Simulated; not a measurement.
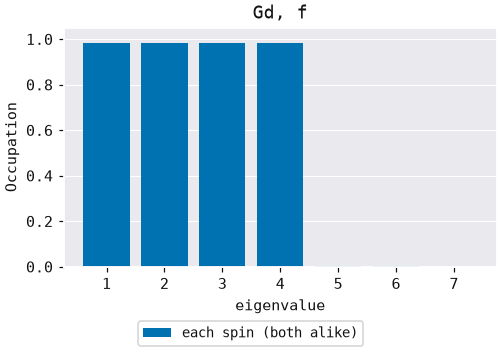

Eigenvalues of the local occupation matrix of the f shell (Löwdin-orthogonalised atomic projectors). System: GdTl, space group P1 (No. 1), 2 atoms in the cell, a cell with substituted atoms. Computed with an electronic-structure code: DFT with PBE, PAW plane waves, Ueff = 6.18 eV on Gd f, no spin polarisation, 5×5×5 k mesh, Fermi-Dirac smearing of 0.043 eV.

Counting eigenvalues over 0.6 as filled, Gd has 8 filled f states (f⁸); the eigenvalues sum to 7.9.

The open f shell carries no moment in this run, so this isn't likely the ground state. This magnetic state lies 4023 meV an atom above the lowest one found. The structure was built from a prototype or by substitution, so it need not be a known phase. The atoms aren't at rest in this cell (largest force 0.9 eV/Å), so the relaxed material can differ. The cell is at 8 GPa in this functional. Spin-orbit coupling is left out, which matters for Tl and Gd.

The run behind this (2 atoms in its input) needed 37 s (wall time) on one thread (processor not recorded). The program was a development build.
